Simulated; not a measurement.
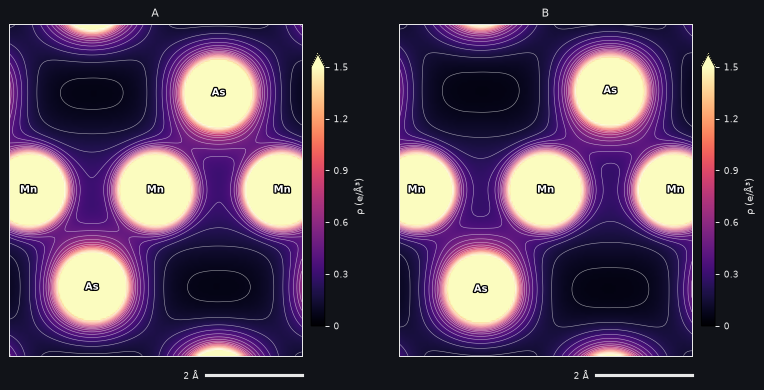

MnAs. The valence electron density of two cells that differ in size, on the (110) plane of each (indices in the axes of the calculation cell), at one length scale and on one colour scale; one has 14.0 and the other 15.0 Å³ an atom.

All numbers below come from DFT PBE, scalar-relativistic, plane waves, PAW.

Core electrons are frozen (PAW), and the valence fields are smoothed inside the atomic spheres.

The larger cell:

```yaml
crystal:
  lattice:
    - [3.58114, 0.00000, 0.00000]
    - [-1.79057, 3.10136, 0.00000]
    - [0.00000, 0.00000, 5.39139]
  atoms:
    - { symbol: Mn, position: [0.00000, 0.00000, 0.50000] }
    - { symbol: Mn, position: [0.00000, 0.00000, 0.00000] }
    - { symbol: As, position: [0.33333, 0.66667, 0.75000] }
    - { symbol: As, position: [0.66667, 0.33333, 0.25000] }
```

The smaller cell: a = 3.502 Å, b = 3.502 Å, c = 5.279 Å, α = 90.00°, β = 90.00°, γ = 120.00°.

**Which panel shows the smaller cell, and what does the compression change?**

Panel A is the smaller cell, by 6 % in volume. From the larger cell to the smaller, Mn–As goes from 2.47 to 2.41 Å, and the density at its midpoint from 0.43 to 0.47 e/Å³; the pressure goes from 5 to 13 GPa; the largest moment (Mn) goes from 2.6 to 2.2 μB.

Time and hardware: of two timed runs behind this (PBE fixed-volume relaxation; inputs of 4 atoms), the shorter needed 37 s of wall time and the longer 38 s, on one thread of AMD EPYC 9R45 (Zen 5). Launch command: `dft run input.yaml --threads 1 --pin off --max-ram 2560MiB --backend cpu --events-out ev --progress --plain --runs-dir out`. The hosts were shared with other jobs. The program was a development build.
